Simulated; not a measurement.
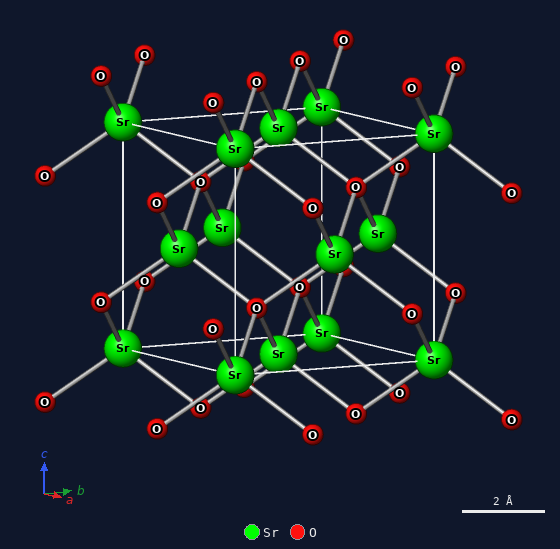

Reference structure: crystalline SrO (built on the zincblende type) at its r2SCAN-relaxed geometry. The picture is a ball-and-stick view of the conventional cell (4 times the calculation's cell), seen from a free direction. Lengths and directions refer to the drawn axes.

Theory: DFT, HSE06, plane waves, PAW. (plane-wave cutoff 420 eV; k-point mesh 6 × 6 × 6; occupations fixed; no spin polarisation)

The variant: The cell is strained by +1.5 % along b and none across it (volume +1.5 %). The atoms were relaxed with r2SCAN under that strain, and this is a single point on that geometry.

Q: What does the calculation give for the changed structure?

A: Among the bonded contacts that change: O–Sr 2.418 → 2.430 Å. The space group (tolerance 0.01 Å) goes from F-43m (No. 216) to I-4m2 (No. 119). Energy change: +1.8 meV per atom. Pressure: −0.3 GPa before, −1.3 GPa after. The principal stresses (compression positive) are −1.4 GPa along b and −1.2 GPa across it. All forces vanish by symmetry.

Drawn alike, the variant:

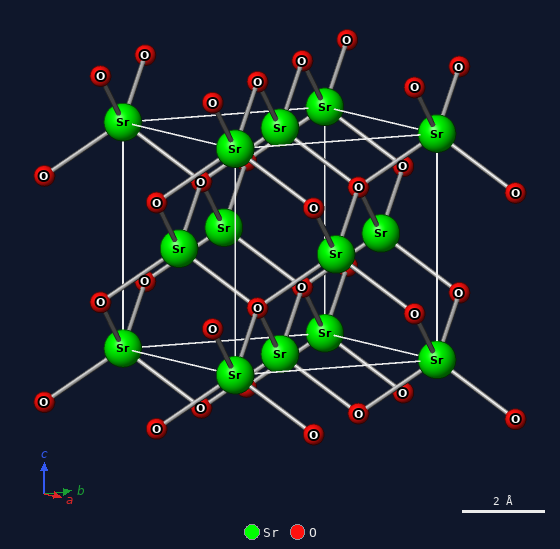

Time and hardware: of two timed runs behind this (HSE06 single point; inputs of 2 atoms), the shorter needed 98 s of wall time and the longer 2.1 min, on 2 threads (processor not recorded). Launch command: `dft run input.yaml --threads 2 --pin off --max-ram 2211MiB --backend cpu --events-out ev --progress --plain --runs-dir out`. The program was a development build.
